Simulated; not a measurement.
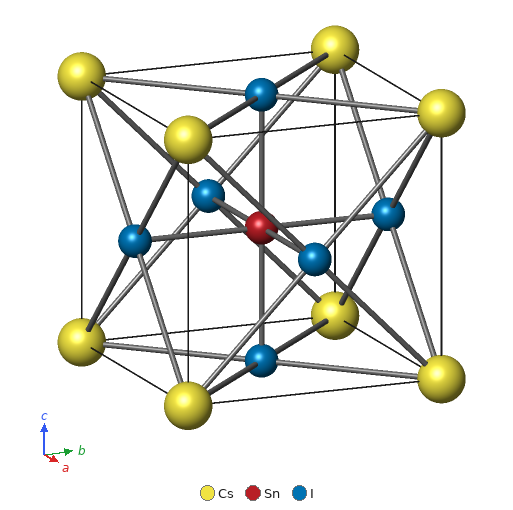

Crystal structure, ball-and-stick style, seen slightly off an axis. The wireframe shows the conventional unit cell.

CsSnI3, cubic perovskite, space group Pm-3m (No. 221), a = 6.241 Å, b = 6.241 Å, c = 6.241 Å, α = 90.00°, β = 90.00°, γ = 90.00°. Starting structure: a structure type filled with these elements by a generator (whether the compound takes this form wasn't checked). Earlier steps of the study, as a rule a relaxation of our own, may have changed the cell and positions, so they can lie some per cent off the listed ones. It was run through an electronic-structure code as a DFT input.

This one geometry was computed with an electronic-structure code (DFT, plane waves, PAW) at four levels of theory: PBE, r2SCAN, HSE06 and r2SCAN with spin-orbit coupling. It was relaxed beforehand with r2SCAN.

> How does the band gap change with the level of theory?

r2SCAN with spin-orbit coupling: a gap of 0.11 eV, direct; PBE: a gap of 0.38 eV, direct; r2SCAN: a gap of 0.50 eV, direct; HSE06: a gap of 0.85 eV, direct.

> Collect the results in a table.

| level | cutoff (eV) | k-mesh of the run's cell | gap (eV) | pressure (GPa) |
| --- | --- | --- | --- | --- |
| PBE | 420 | 4×4×4 | 0.38 | 0.5 |
| r2SCAN | 500 | 4×4×4 | 0.50 | 0.0 |
| HSE06 | 420 | 2×2×2 | 0.85 | 1.4 |
| r2SCAN with spin-orbit coupling | 500 | 4×4×4 | 0.11 | 0.0 |

Gaps are taken on the k-mesh or band path of each run.

Run times: 4 timed runs behind this (inputs of 5 atoms) took 4.2 to 23 s of wall time each, on 2 threads of AMD EPYC 7R13 (Zen 3), plus one NVIDIA H100 GPU for 2 of the runs. For example: PBE single point, 4.2 s on 2 threads; r2SCAN single point, 7.1 s on 2 threads; HSE06 single point, 23 s on one NVIDIA H100 GPU, with 2 threads. The times give a sense of scale, and aren't a controlled comparison. The hosts were shared with other jobs. The program was a development build.
